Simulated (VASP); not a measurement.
RbCl (2 atoms in the cell), run with VASP.

INCAR
```
ENCUT = 520.000000
EDIFF = 1.00e-07
GGA = PE
PREC = Accurate
IBRION = -1
ISIF = 2
NBANDS = 15
NSW = 0
LASPH = .TRUE.
LCHARG = .FALSE.
LWAVE = .FALSE.
LREAL = .FALSE.
NELM = 59
ISMEAR = 0
SIGMA = 2.0
```

KPOINTS
```
KPOINTS created by Atomic Simulation Environment
0
Gamma
6 6 6
0 0 0
```

POSCAR
```
Rb Cl
 1.0000000000000000
    -0.0330581282000000    3.2727546904000002    3.2727546904000002
     3.2727546904000002   -0.0330581282000000    3.2727546904000002
     3.2727546904000002    3.2727546904000002   -0.0330581282000000
 Rb  Cl
   1   1
Cartesian
  0.0000000000000000  0.0000000000000000  0.0000000000000000
  3.2562256263000000  3.2562256263000000  3.2562256263000000
```

### Will this run converge, and how?

Converged, in 13 steps. The energy change comes down, with one marked jump up, by a factor of about 400, at step 6. The jump at step 6 comes where the charge density, held fixed for the first 5 steps, starts to be updated. The input holds a fault (smearing far too wide). The SCF closed all the same, which doesn't make the results meaningful for the real system.

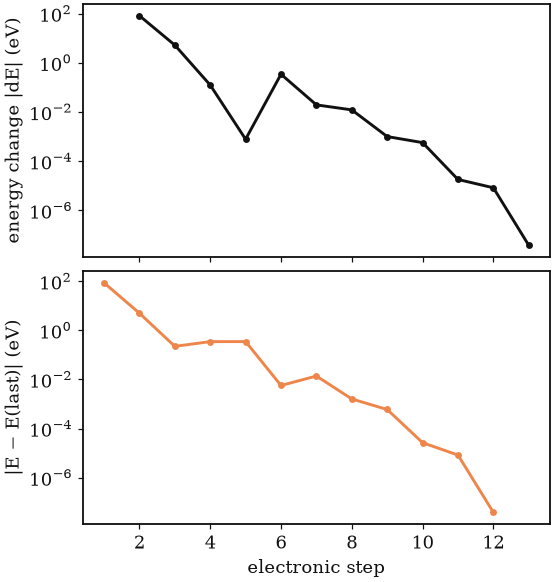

Electronic steps of a calculation: energy change |dE|, distance of the free energy from its last value.

The VASP run behind this (2 atoms in its input) took 29 s of wall time on one MPI rank of Intel Xeon Platinum 8488C. Launch command: `mpirun -np 1 vasp_std`. The host was shared with other jobs.
